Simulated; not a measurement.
## CuO: single-point calculation (part 1 of 2)

- system: CuO (Fm-3m, 4 atoms in the cell)
- method: DFT with r2SCAN, PAW plane waves, spin-polarised

The structure is a generated one, with these elements put on the sites of a known structure type; it need not be a known phase. Figures and captions count atoms from 1; the log counts them from 0 in places.

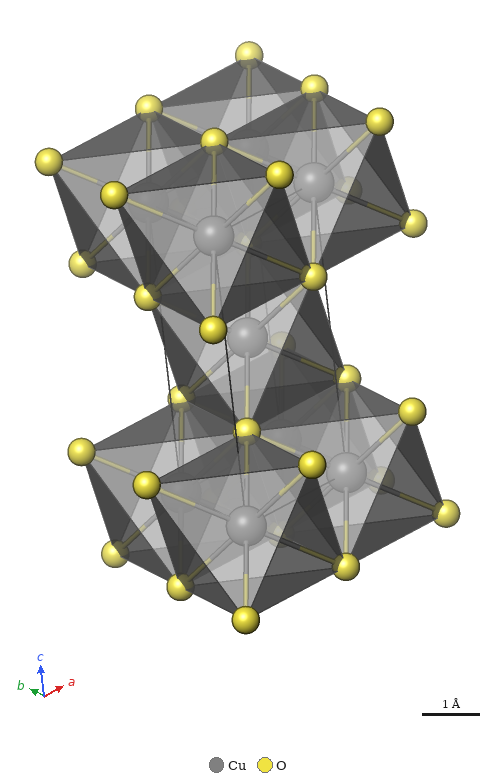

The input geometry (polyhedral view of the reduced cell, seen slightly off an axis; polyhedra are completed across the faces of the cell).

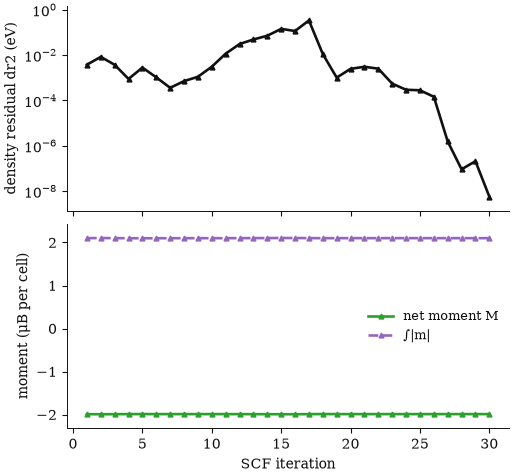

Convergence of the self-consistent field: density residual dr2 and magnetic moment against the SCF iteration. The residual falls unevenly and jumps up by a factor of two or more 9 times on the way down. The net moment stays at −2.0 μB per cell.

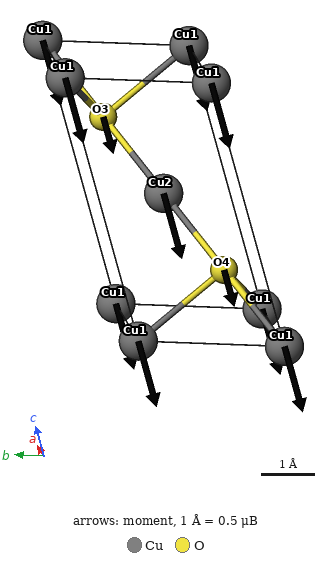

Magnetic moments of the sites as black arrows (ball-and-stick view of the reduced cell, seen at an oblique angle; atoms are numbered from 1 in the order of the input); small moments hardly show. The run is collinear, so the axis drawn is arbitrary. Site moments: Cu1, Cu2 (−0.65 μB); O3, O4 (−0.36 μB). They are counted near the atoms and needn't add up to the moment of the cell.

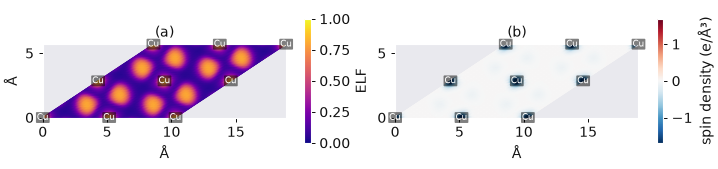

(a) electron localisation function; (b) spin density on the plane of lattice vectors 2 and 3 of the input at fractional height 0.000 along vector 1, 2 × 2 cells, interpolated from points about 0.3 Å apart. The plane passes within 0.2 Å of Cu sites. The fields are smooth PAW fields, not the true ones close to the nuclei.

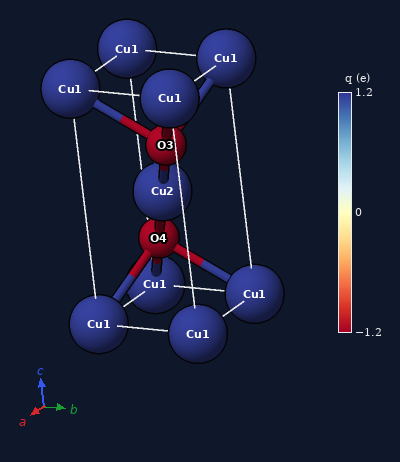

Bader charges, as the colour of each atom (ball-and-stick view of the reduced cell, seen slightly off an axis; atoms are numbered from 1 in the order of the input). By element: Cu +1.15 and O −1.15 e.

The input that produced these results follows, with the program's output.

The input
```yaml
crystal:
  lattice:
    - [4.21135982, 2.10567991, 2.10567991]
    - [2.10567991, 4.21135982, 2.10567991]
    - [2.10567991, 2.10567991, 4.21135982]
  atoms:
    - { symbol: Cu, position: [0.0, 0.0, 0.0], spin: 0.42 }
    - { symbol: Cu, position: [0.5, 0.5, 0.5], spin: -3.0 }
    - { symbol: O, position: [0.25, 0.25, 0.25] }
    - { symbol: O, position: [0.75, 0.75, 0.75] }
kpoints:
  mp_grid: { grid: [7, 7, 7], shift: [0, 0, 0] }
  band_path:
    path:
      - [0.0, 0.0, 0.0]
      - [0.5, 1.0, 0.5]
      - [0.875, 1.25, 0.875]
      - [1.125, 1.125, 0.75]
      - [0.0, 0.0, 0.0]
      - [1.0, 1.0, 1.0]
      - [1.0, 1.25, 0.75]
      - [0.5, 1.0, 0.5]
    npoints: 8
magnetization:
  spin_polarized: true
scf:
  occupations: { method: gaussian, width: 0.0319 }
  lower_state_search: "off"
  max_iter: 200
hamiltonian:
  pseudopotentials: { kind: paw }
  xc: r2scan
basis:
  ecutwfc: 500
  fft_grid_basis: typed
output:
  forces: true
  stress: true
  eigenvalues: true
  bader: true
  populations: true
  elf: true
  write_potential: true
  volumetric_format: npy
  dos:
    e_range: [-12, 8]
    de: 0.05
    projected: { site_lists: { Cu: [Cu], O: [O] } }
checkpoint:
  read: saved_state
```

Output
```
Engine: dft, x86_64-unknown-linux-gnu
Pseudopotentials: kind: paw
Pseudopotential: Cu, paw, valence charge 19, recommended cutoff 500 eV (meta_gga), Cu.paw
Pseudopotential: O, paw, valence charge 6, recommended cutoff 500 eV (meta_gga), O.paw
Functional definition: r2SCAN
  parameter k0 = 0.174
  parameter k1 = 0.065
  parameter a1 = 4.9479
  exchange = r2scan_x(k0 = k0, k1 = k1, a1 = a1)
  correlation = r2scan_c
Crystal: 4 atoms, lattice volume = 37.345 Å³
Basis set: ecut = 500 eV, 935 PW (Γ), exchange–correlation on 160×160×160 points (64 copies of the dense FFT grid, shifted against one another)
Bands: 33, of which v1, the nominal top of the filled ones, is band 25 counted from 1 (24 counted from 0)
Symmetry: 12 space group operations
Space group: R-3m (ITA 166), of the structure as read, at distance tolerance 3.3e-5 Å
Magnetic group: BNS 166.97 (UNI 1327), of the structure as read, at distance tolerance 3.3e-5 Å
k-points: 44 of 343
Non-local potential: Cu, projectors of the file, l = 0: 3, l = 1: 2, l = 2: 3, l = 3: 1
Non-local potential: O, projectors of the file, l = 0: 2, l = 1: 2, l = 2: 1
PAW form: soft (Blöchl's): semilocal exchange-correlation on the pseudo side does not see the compensation charge
PAW frozen core: Cu, regenerated for the run's functional (the file was generated under x = pbe(κ = 0.804, μ = 0.2195149727645171), c = pbe(β = 0.06672455060314922))
PAW frozen core: O, regenerated for the run's functional (the file was generated under x = pbe(κ = 0.804, μ = 0.2195149727645171), c = pbe(β = 0.06672455060314922))
PAW one-centre angular grid: Cu, 590 points (default); XC on 160 Gauss nodes
PAW one-centre angular grid: O, 302 points (default); XC on 160 Gauss nodes
Initial density: read from a saved state, or passed on in memory by an earlier SCF of this step, an earlier step, the calling program or the single point that the run made first
Starting moments: Σ|m| = 3.42 μB on 2 of 4 sites; this step starts from the density that it was given
Initial wavefunctions: pseudopotential atomic-orbital guess
Functional: x = r2scan, c = r2scan; τ floored in thin density (d = 2e-4 eV/Å³)
iter 1 solved again at ethr=7.55e-6 eV; its pass at ethr=3.10e-3 eV (dr2=3.78e-3 eV) is discarded
```

Timing: the run behind this (4 atoms in its input) needed 2.5 min on one thread (processor not recorded). The program was a development build.
